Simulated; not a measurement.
CaSe: geometry relaxation (part 2 of 2)

Continued. System: CaSe (Pm-3m, 2 atoms in the cell). Method: DFT PBE, scalar-relativistic, plane waves, PAW, no spin polarisation; cutoff 420 eV, 8×8×8 k-mesh, Gaussian smearing of 0.02 eV. The structure was made by swapping elements on the sites of another compound; it need not be a known phase. It belongs to a series of runs on one base structure; here: caesium chloride type (Pm-3m, No. 221).

```
basis re-selected at this cell: Δ(F+E_penalty+E_count) = +2.145e-4 eV, ΔP = -0.001 GPa vs the last step (what re-selecting the basis moved, of the pressure what is left beyond the Pulay correction that the steps carried, after the strain that the cell walked since its last selection, with what the two solves' SCF thresholds leave and, on support functions, any second-order correction that the steps lacked; it is no measure of the basis error at this ecutwfc). The dense FFT grid was sized anew with the basis: this SCF ran on 25×25×25 points, the steps before it on 27×27×27, so part of this shift can come from that change (see relax.cell in the input reference). This SCF's stress stands 1.01e-2 GPa from its target on what of the cell is left free (relax.cell.stress_tol is 5.00e-2 GPa) and its largest allowed force component is 2.47e-32 eV/Å (relax.f_tol is 1.00e-2 eV/Å): within both
SCF converged after 6 iterations
Free energy (F): -7289.317106 eV
Harris-Foulkes:  -7289.317106 eV  (|F-HF|=5.46e-12)
Internal energy: -7289.317106 eV  (E = F + TS)
E sigma→0 (E₀):  -7289.317106 eV
Fermi energy:    9.462872 eV
--- Per-component energies (eV) ---
  E_band       = -488.084192
  E_kinetic    = 397.930739
  E_local      = -3050.340433  (includes V_loc(G=0)·N_el)
  E_nonlocal   = -532.997147
  E_hartree    = 1406.776157
  E_xc         = -243.029794
  E_vxc        = -271.489838  (∫ρ·V_xc dr)
  E_paw        = -2769.166819  (= ΣΔE_a)
  E_vpaw       = 155.260802  (= ΣTr[D̂ρ^β])
  E_aug_tail   = -0.000593  (compensation charges beyond the density's cutoff)
  E_ewald      = -2498.489216
  E_smearing   = -0.000000  (= −TS)
  E_closure    = -0.000000  (closes the sum)
  Σ components = -7289.317106   (vs F -7289.317106, Δ=0.00e0)
--- Forces (eV/Å), atoms counted from 1 ---
  atom   1  Ca    -0.00000000     0.00000000    -0.00000000
  atom   2  Se    -0.00000000    -0.00000000    -0.00000000
  max |Σ_I F_I| component: 3.45e-31 eV/Å
--- Stress (GPa, compression-positive) ---
       -0.010093       0.000000      -0.000000
        0.000000      -0.010093       0.000000
       -0.000000       0.000000      -0.010093
  P = ⅓ Tr σ = -0.0101 GPa (-0.101 kbar)
--- Band table (eV; the first three rows and the last of 35) ---
  k-point 0: bands = ["-37.7094", "-37.7094", "-37.7094", "-37.7076", "-37.7076", "-32.2830", "-13.2188", "-13.2188", "-13.2188", "-3.9037", "8.2150", "8.2150", "8.2150", "10.1931", "10.1931", "11.0845", "13.4253"]
  k-point 1: bands = ["-37.7094", "-37.7094", "-37.7094", "-37.7076", "-37.7074", "-32.2813", "-13.2447", "-13.2164", "-13.2164", "-3.8116", "7.1666", "8.1925", "8.1925", "10.2975", "10.6889", "11.9303", "13.4592"]
  k-point 2: bands = ["-37.7095", "-37.7095", "-37.7093", "-37.7076", "-37.7070", "-32.2771", "-13.3065", "-13.2106", "-13.2106", "-3.5742", "5.6960", "8.1352", "8.1352", "10.5805", "11.5173", "13.2811", "13.5435"]
  k-point 34: bands = ["-37.7098", "-37.7098", "-37.7098", "-37.7059", "-37.7059", "-32.2487", "-13.3300", "-13.3300", "-13.3300", "-2.3395", "5.4424", "5.4424", "5.4424", "12.9110", "12.9110", "12.9110", "14.4505"]
--- Relaxed structure (2 steps of the walk, 2 accepted, 1 SCFs on fresh bases) ---
  F+E_penalty+E_count = -7289.31710627 eV   max|allowed force component| = 2.465e-32 eV/Å   (the final SCF, on the basis selected at the relaxed cell)
  cell:  # Å, volume = 48.6353 Å³
    - [3.6502046035571274, 4.49383653690355e-34, -1.0271626370065257e-33]
    - [4.49383653690355e-34, 3.6502046035571274, 0.0]
    - [-1.2839532962581571e-33, 0.0, 3.6502046035571274]
  atoms:
    - { symbol: Ca, position: [-1.2805094955233612e-34, 8.003184347021008e-37, -4.118046071574423e-84] }
    - { symbol: Se, position: [0.5, 0.5, 0.5] }
```

**Trajectory as extended XYZ (Å, eV, eV/Å), 3 frames, from step=1 to step=3**
```
2
Lattice="3.7601 0.0000 0.0000 0.0000 3.7601 0.0000 0.0000 0.0000 3.7601" Properties=species:S:1:pos:R:3:forces:R:3 step=1 energy=-7289.25976 pressure_GPa=-3.76
Ca    0.0000    0.0000    0.0000    0.0000   0.0000   0.0000
Se    1.8800    1.8800    1.8800    0.0000   0.0000   0.0000
2
Lattice="3.6502 0.0000 0.0000 0.0000 3.6502 0.0000 0.0000 0.0000 3.6502" Properties=species:S:1:pos:R:3:forces:R:3 step=2 energy=-7289.31732 pressure_GPa=-0.01
Ca    0.0000    0.0000    0.0000    0.0000   0.0000   0.0000
Se    1.8251    1.8251    1.8251    0.0000   0.0000   0.0000
2
Lattice="3.6502 0.0000 0.0000 0.0000 3.6502 0.0000 0.0000 0.0000 3.6502" Properties=species:S:1:pos:R:3:forces:R:3 step=3 energy=-7289.31711 pressure_GPa=-0.01
Ca    0.0000    0.0000    0.0000    0.0000   0.0000   0.0000
Se    1.8251    1.8251    1.8251    0.0000   0.0000   0.0000
```

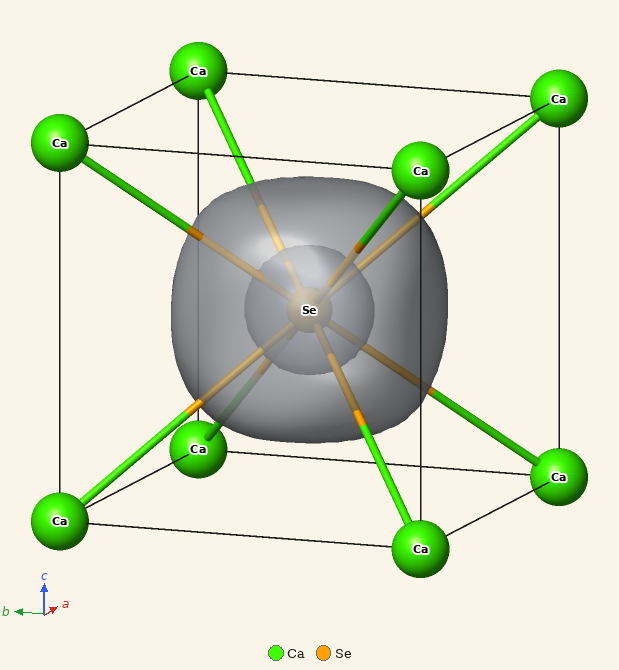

Fig. 1: Isosurface of the electron localisation function at 0.7 (grey), seen at an oblique angle. Only the valence region is drawn (cores and ρ < 0.01 e/Å³ removed). Sticks mark near contacts. The outline is the cell set on symmetry axes. Profiles from the grid: Ca–Se (3.16 Å): the ELF peaks at about 0.80 in the valence shell of Se, 0.9 Å from its nucleus, and drops to about 0.05 between the two atoms (a closed-shell, largely ionic contact). In a PAW calculation such maps are meaningful between the atoms, not at the nuclei.

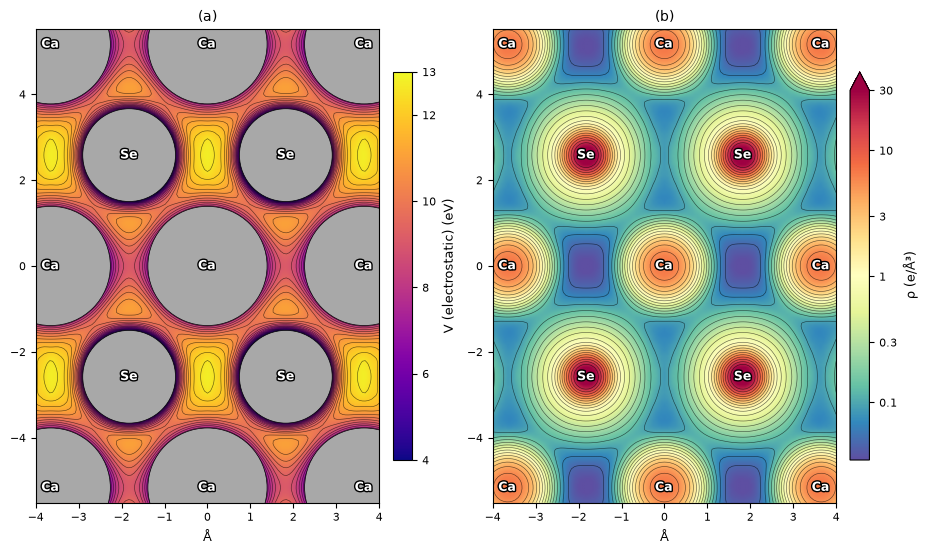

Fig. 2: (a) electrostatic potential energy of an electron; (b) valence pseudo-density on the (101) plane of the conventional cell. Grey discs, where drawn, cover atomic cores. Ca–Se (3.16 Å): the density is about 0.14 e/Å³ at the midpoint, with its minimum of 0.11 e/Å³ about 1.4 Å from Ca. Away from the nuclei the density in this plane falls to 0.03 e/Å³ at its lowest. Outside the cores the potential energy rises away from the atoms and is highest about 1.8 Å from the nearest atoms; outside the discs it spans about 8 eV, and its zero is arbitrary.

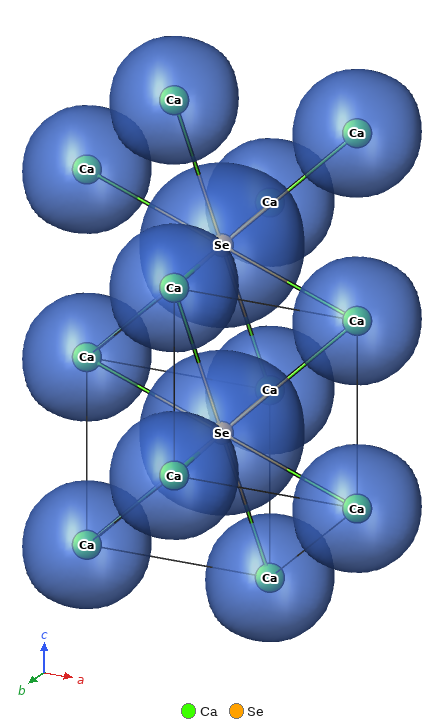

Fig. 3: Isosurface of the valence electron density at 0.15 e/Å³ (blue), seen at an oblique angle. Sticks mark near contacts. The outline is the cell set on symmetry axes. At this value the density breaks into separate islands; it holds about 90 % of the electrons treated as valence (semicore included). It is pinched off along the Ca–Se (3.16 Å) contacts. On the grid the lowest density along these lines, outside the cores, is 0.11 e/Å³ (Ca–Se, 3.16 Å).

This output came from the following input.

**The input**
```yaml
crystal:
  lattice:
    - [3.7600852456, 0.0, 0.0]
    - [0.0, 3.7600852456, 0.0]
    - [0.0, 0.0, 3.7600852456]
  atoms:
    - { symbol: Ca, position: [0.0, 0.0, 0.0] }
    - { symbol: Se, position: [0.5, 0.5, 0.5] }
basis:
  ecutwfc: 420
kpoints:
  mp_grid: { grid: [8, 8, 8] }
hamiltonian:
  xc: pbe
scf:
  occupations: { method: gaussian, width: 0.02 }
output:
  forces: true
  stress: true
  eigenvalues: true
  write_density: true
  write_potential: true
  elf: true
  volumetric_format: npy
relax:
  adjacent_minimum: "off"
  f_tol: 0.01
  max_steps: 80
  cell: { stress_tol: 0.05 }
```

Launch command:
```bash
dft run input.yaml --threads 1 --pin off --max-ram 2560MiB --backend cpu --events-out ev --progress --plain --runs-dir out
```

**Key numbers**

```csv
quantity,value
outcome,converged
space group (tolerance 0.01 Å),Pm-3m (221)
electrons treated,26
free energy,−7289.3171 eV
Fermi energy,9.463 eV
gap on the k-point mesh,0.79 eV
pressure,−0.01 GPa
final volume,48.64 Å³
largest force (length of the vector) at the end,under 0.001 eV/Å
final cell,"a = 3.650 Å, b = 3.650 Å, c = 3.650 Å, α = 90.00°, β = 90.00°, γ = 90.00°"
hardware,"1 thread of Intel Xeon @ 2.80GHz (Skylake/Cascade Lake), 24 GiB of memory available, shared host"
wall time,5.4 s
peak memory,0.4 GiB
```
